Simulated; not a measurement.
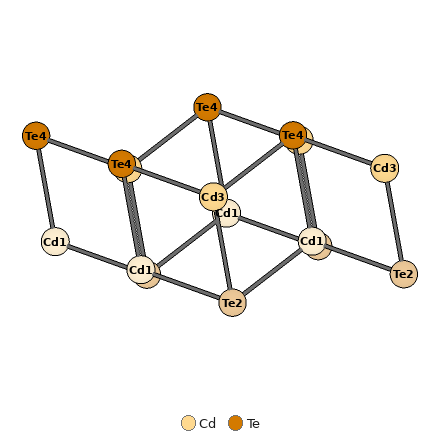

The system is a bilayer of two CdTe sheets of the honeycomb type, the upper one turned by 180 degrees about the normal (4 atoms in the cell); the picture shows the structure at the first grid point; the lower layer is drawn fainter. 
- The upper layer of a bilayer is slid over the lower one; relaxed at each slide: the heights of all atoms; the origin of the map has Te4 above Cd1.
- Places are given modulo a cell vector. The map is drawn in real space over the plane of the slide.
- Grid: 6 × 6 points; 17 points were computed and 19 follow by symmetry.
- Energies are in J/m², from the lowest grid point.
- The relaxed layer distance jumps between some neighbouring points.
- The calculation used DFT PBE+D3(BJ), scalar-relativistic, plane waves, PAW. Settings: cutoff 420 eV, k-mesh 6×6×1, gaussian smearing 0.05 eV, no spin polarisation.

Its coordinates:

```xyz
4
Lattice="4.6795 0.0000 0.0000 -2.3398 4.0526 0.0000 0.0000 0.0000 18.5599" Properties=species:S:1:pos:R:3 pbc="T T T"
Cd    0.0000    2.7017    5.4432
Te    2.3398    1.3509    4.5000
Cd    2.3398    1.3509    7.5134
Te    0.0000    2.7017    8.4567
```

Range: slide of the upper layer along the first cell vector from 0.000 to 0.833; slide of the upper layer along the second cell vector from 0.000 to 0.833.

Question: What landscape does the calculation give?

Answer: The lowest grid point is at (0/6, 0/6) of the cell vectors. The highest grid point, (2/6, 4/6) of the cell vectors, lies 0.66 J/m² above the lowest. Facing atoms of the upper layer at the lowest point: Cd above Te of a deeper plane, the Te behind them above Cd; at the highest: Cd above a hollow, the Te behind them above Te. The relaxed distance between the facing planes is 2.07 Å at the lowest and 3.21 Å at the highest point.

```
second ↓, first →   0/6   1/6   2/6   3/6   4/6   5/6
              5/6  0.12  0.34  0.61  0.61  0.34  0.12
              4/6  0.46  0.61  0.66  0.61  0.46  0.40
              3/6  0.59  0.61  0.61  0.59  0.58  0.58
              2/6  0.46  0.34  0.46  0.58  0.62  0.58
              1/6  0.12  0.12  0.40  0.58  0.58  0.40
              0/6  0.00  0.12  0.46  0.59  0.46  0.12
```

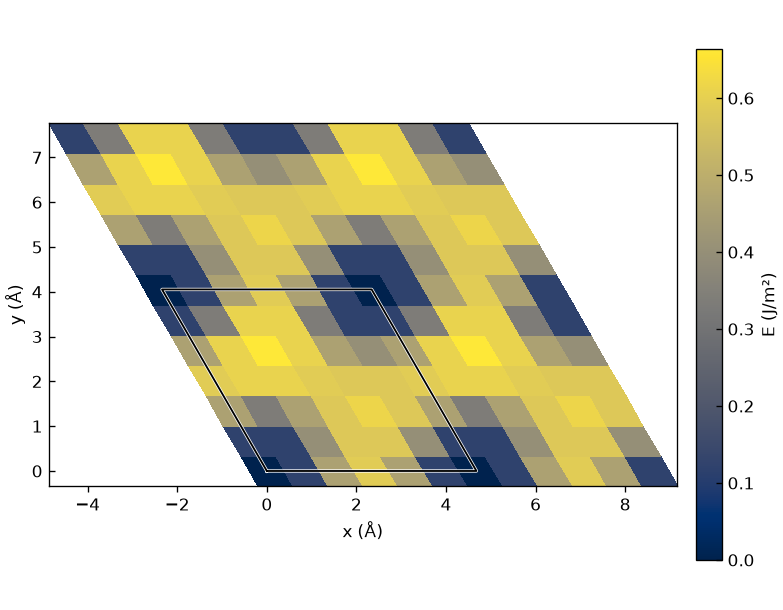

The picture shows one coloured cell a grid point, the outline of one cell of the 2 × 2 shown.

Time for the 17 points that were run: 25 min on 1 thread of Intel(R) Xeon(R) Platinum 8259CL CPU @ 2.50GHz (Skylake/Cascade Lake) (shared host).

PAW datasets: the set soft_1.
